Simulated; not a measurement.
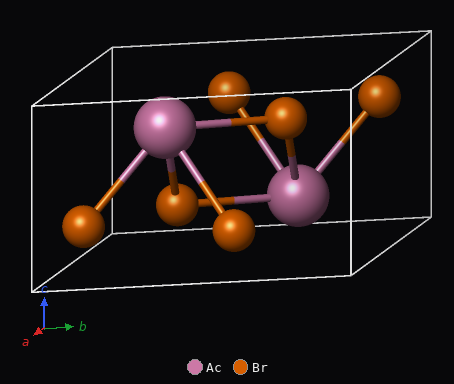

View slightly off an axis, drawn as a ball-and-stick model. The frame is the conventional unit cell; atoms at its boundary are shown with their periodic copies.

**Find the formula by counting the atoms in the cell.**

AcBr₃. The cell holds 2 Ac, 6 Br, counting shared atoms by their share.

**To which lattice type does it belong?**

Primitive hexagonal.

**Space group?**

P6_3/m (No. 176), with Ac on 2c and Br on 6h.

**In how many dimensions do the bonds extend?**

The bonds build a three-dimensional framework.

The structure was taken from a structure type known for this compound. It was relaxed at fixed volume with the program, DFT PBE, scalar-relativistic, plane waves, PAW.

Cost: a run of the PBE fixed-volume relaxation behind this (8 atoms in its input) took 16 s (wall time) on 4 threads of Arm Neoverse V2, with a peak memory of 1.5 GiB. The host was shared with other jobs. The program was a development build.
